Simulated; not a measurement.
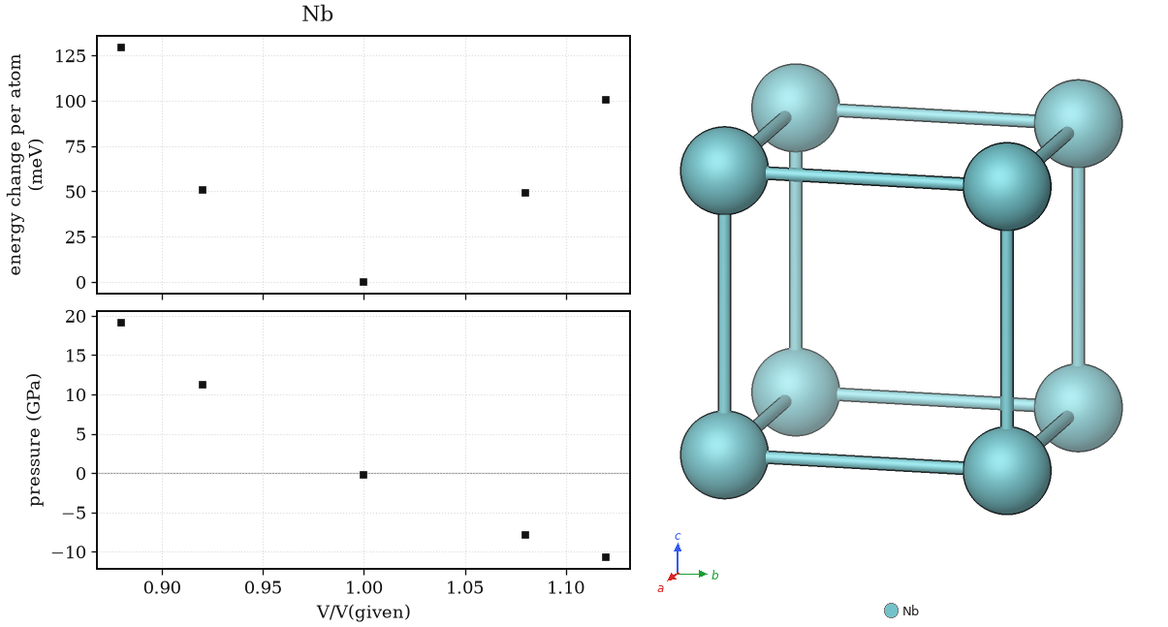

The figure shows the energy change per atom and pressure against V/V(given) for Nb, space group Pm-3m (No. 221). The conventional cell is drawn beside the plot.

Cell as given: a = 2.762 Å, b = 2.762 Å, c = 2.762 Å, α = 90.00°, β = 90.00°, γ = 90.00°; 1 atom.

Calculation: plane-wave DFT, scalar-relativistic PAW made under PBE with cores redone for the functional, no dispersion; the given relaxed cell is scaled uniformly, energy at zero smearing counts from the unscaled cell, pressure at the given Fermi-Dirac smearing is positive in compression. Level: BLYP, no spin polarisation.

wave cutoff 420 eV; smearing width 0.1 eV; k mesh 13×13×13.

V(given) is 21.07 Å³/atom.

The points at V/V(given) 0.96 and 1.04 are left out of the plot. What values does the calculation give there?

```
V/V(given)  energy change per atom (meV)  pressure (GPa)
      0.96                            10            4.91
      1.04                            15           -4.48
```

Cost: 7 timed runs behind this (BLYP equation of state) took 0.81 to 1 s of wall time each (median 0.82 s), on 2 threads of Arm Neoverse V1. The hosts were shared, so the times are rough. The program was a development build.
